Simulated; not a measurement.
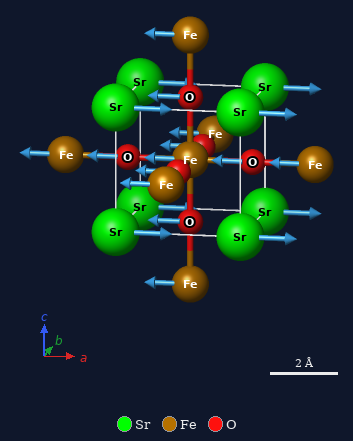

The lowest optical mode of a crystal of SrFeO3 (a generated structure), space group Pm-3m (No. 221), at the zone centre. Displacements are drawn as blue arrows; their common scale and sign are arbitrary. A ball-and-stick model of the cell of the calculation, seen slightly off an axis. Only the shorter bonds are drawn.

All numbers below come from DFT PBE, scalar-relativistic, plane waves, PAW.

The input:
```yaml
crystal:
  lattice:
    - [3.8424210543, 0.0, 0.0]
    - [0.0, 3.8424210543, 0.0]
    - [0.0, 0.0, 3.8424210543]
  atoms:
    - { symbol: Sr, position: [0.0, 0.0, 0.0] }
    - { symbol: Fe, position: [0.5, 0.5, 0.5], spin: 2.96 }
    - { symbol: O, position: [0.5, 0.0, 0.5], spin: 0.17 }
    - { symbol: O, position: [0.5, 0.5, 0.0], spin: 0.17 }
    - { symbol: O, position: [0.0, 0.5, 0.5], spin: 0.17 }
basis:
  ecutwfc: 420
kpoints:
  mp_grid: { grid: [10, 10, 10] }
hamiltonian:
  xc: pbe
scf:
  occupations: { method: gaussian, width: 0.2 }
output:
  eigenvalues: true
  populations: true
magnetization:
  spin_polarized: true
phonons:
  method: dfpt
  eigenvectors: true
```

Launched with:
```bash
dft run input.yaml --threads 1 --pin off --max-ram 2560MiB --backend cpu --events-out ev --progress --plain --runs-dir out
```

The frequencies depend somewhat on the k-mesh and the smearing.

Question: Is this crystal at a minimum with respect to the drawn distortion?

Answer: Yes: this softest mode has a real frequency, and so have all others here. That speaks for this wave vector alone: the rest of the zone wasn't checked in this run. This is the T₁u mode (triply degenerate; one member of the set is drawn) at 155 cm⁻¹, the lowest optical level, infrared-active by symmetry. The Sr sublattice moves against the O and Fe sublattices, along a; the kinetic energy is shared as Sr 54 %, Fe 24 %, O 22 %. The crystal is a metal, so free carriers screen the infrared response.

A run of the PBE phonon calculation behind this needed 7.3 min of wall time on one thread of Arm Neoverse V1, with a peak memory of 1.7 GiB. The host was shared with other jobs. The program was a development build.
